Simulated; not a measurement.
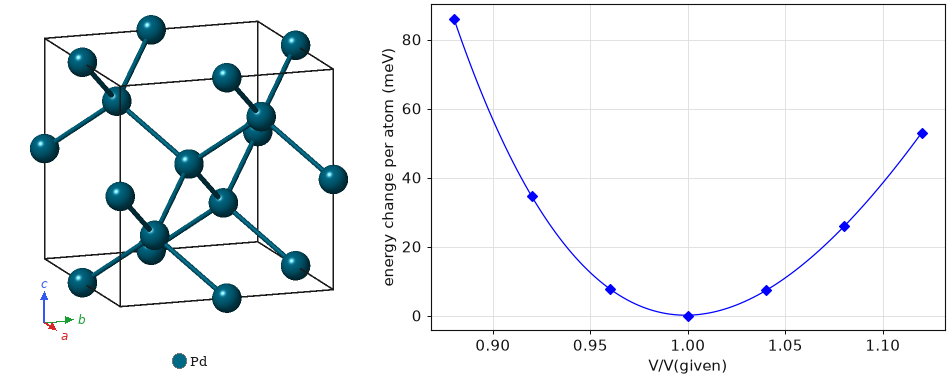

The plot gives the computed energy change per atom against V/V(given) for Pd, space group Fd-3m (No. 227). The conventional cell is drawn beside the plot.

Cell as given: a = 4.151 Å, b = 4.151 Å, c = 4.151 Å, α = 60.00°, β = 60.00°, γ = 60.00°; 2 atoms.

Calculation: plane-wave DFT, scalar-relativistic PAW made under PBE with cores redone for the functional, no dispersion; the given relaxed cell is scaled uniformly, energy at zero smearing counts from the unscaled cell, pressure at the given Fermi-Dirac smearing is positive in compression. Level: revPBE, spin-polarised. The state reached is ferromagnetic.

- wave cutoff: 420 eV
- smearing width: 0.05 eV
- k mesh: 11×11×11

V(given) is 25.29 Å³/atom.

This calculation gives: equilibrium volume 25.26 Å³/atom and bulk modulus 58.5 GPa.

Now the level changes from revPBE to BLYP, each curve being scaled from that level's own relaxed cell. The second calculation uses k mesh 10×10×10. Predict the effect.

The equilibrium volume rises from 25.26 to 26.03 Å³/atom (+3.0 %) and the bulk modulus falls from 58.5 to 56.6 GPa (−3.2 %).

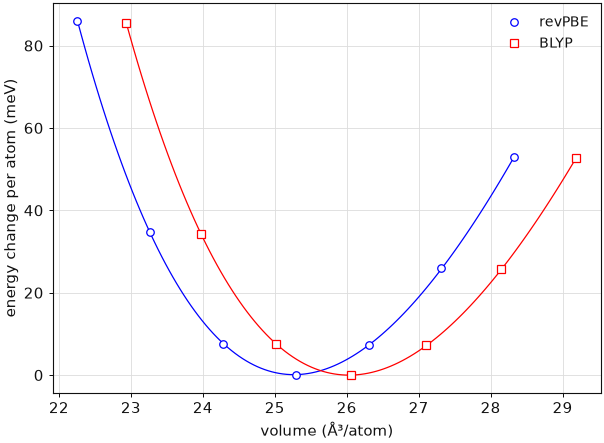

The two results together.

For both, limits of the calculation: search for a lower magnetic state is off.

V0 and the bulk modulus come from third-order Birch–Murnaghan fits.

Wall time of the runs with 2 atoms in the input: revPBE equation of state (7 runs), 4.2 to 5.4 s each; BLYP equation of state (7 runs), 4 to 4.6 s each. They ran on 2 threads (processor not recorded). The times give a sense of scale, and aren't a controlled comparison. The program was a development build.
